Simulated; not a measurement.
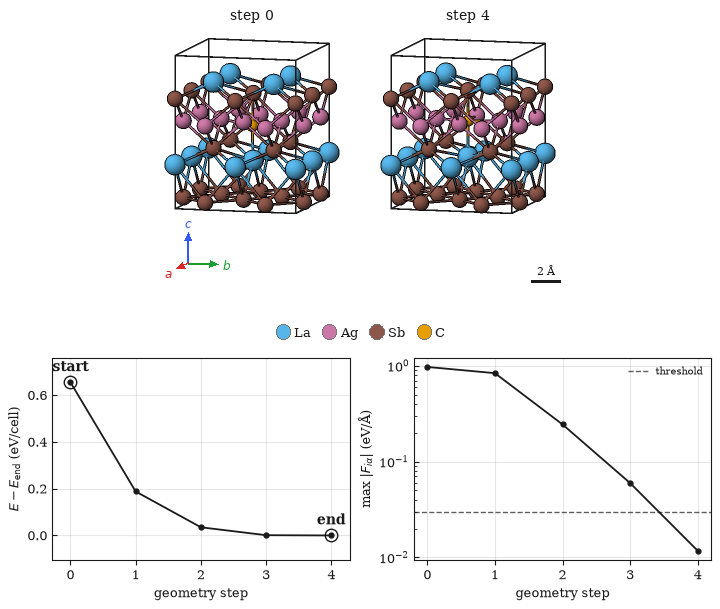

First and last geometry of a relaxation of a defect cell of composition La₈Ag₈Sb₁₆C, with the history of the run. Style: ball-and-stick. Shown: the cell of the calculation (origin shifted), slightly off an axis.

Atoms near the defect were shaken at random by about 0.05 Å in each direction, so part of the fall in energy undoes that.

Level of theory: DFT PBE, scalar-relativistic, plane waves, PAW. Settings: plane-wave cutoff 420 eV; k-point mesh 3 × 3 × 2; occupations gaussian; smearing width 0.05 eV; mesh shifted by (0, 0, 0.5); no spin polarisation; atoms relaxed in a fixed cell; force threshold 0.03 eV/Å; at most 40 steps.

Read the history and describe the run.

Answer. It converged. The largest move is that of the C atom, 0.38 Å along +c. Largest moves by element: C 0.38 Å, La 0.27 Å, Sb 0.23 Å, Ag 0.17 Å. The cell stays as it was. Near-neighbour distances that change, for instance: Ag–Sb 2.801 → 3.128 Å, La–Sb 3.295 → 3.546 Å, Ag–Sb 2.908 → 3.128 Å, C–Sb 2.381 → 2.180 Å. Bond angles that change, for instance: Ag–C–Ag 151.3° → 176.1°, Ag–C–Ag 156.3° → 176.1°, Sb–Ag–C 156.0° → 139.7°. After 4 geometry steps the energy has fallen by 0.655 eV per cell of the calculation. The largest force component goes from 0.97 to 0.012 eV/Å.

The PBE relaxation behind this (33 atoms in its input) took 8.3 min of wall time on 8 threads of Arm Neoverse V1, with a peak memory of 8.4 GiB. The command was `dft run input.yaml --threads 8 --pin off --max-ram 14336MiB --backend cpu --events-out ev --progress --plain --runs-dir out`. The host was shared, so the time is rough. The program was a development build.
